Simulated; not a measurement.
System: Zr.

Calculation: a formula put on the sites of a structure type, uncorrected energy per atom over the elements' standard states (H N O F Cl as gases), plane-wave PAW DFT, cell and atoms relaxed at 0 K and 0 GPa, spin start parallel or as listed, metals to 4 meV/atom. Level: PBEsol, no spin polarisation.

- wave cutoff: 420 eV

The names give the starting types; a cell can relax into another structure.

Predict the energy above the element's standard state of each starting structure type. The cases: alpha-gallium type; beta-tungsten (A15); lonsdaleite type.

The lowest is beta-tungsten (A15), at 0.116 eV/atom; the next, alpha-gallium type, is 0.051 eV/atom higher.

```tsv
starting structure type	energy above the element's standard state (eV/atom)	volume per atom (Å³)	final space group number
alpha-gallium type	0.167	22.57	69
beta-tungsten (A15)	0.116	21.96	223
lonsdaleite type	1.601	30.08	191
```

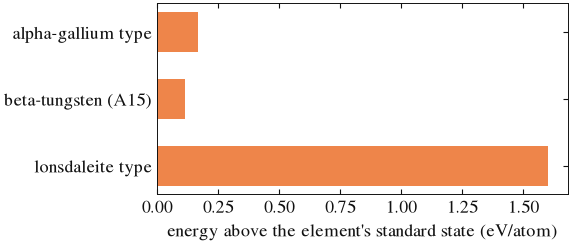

Note: structure snapped to symmetry.

Time and hardware: 3 timed runs behind this (PBEsol cell relaxation; inputs of 2 to 8 atoms) needed 28 to 65 s of wall time each, on one thread (processor not recorded). The program was a development build.
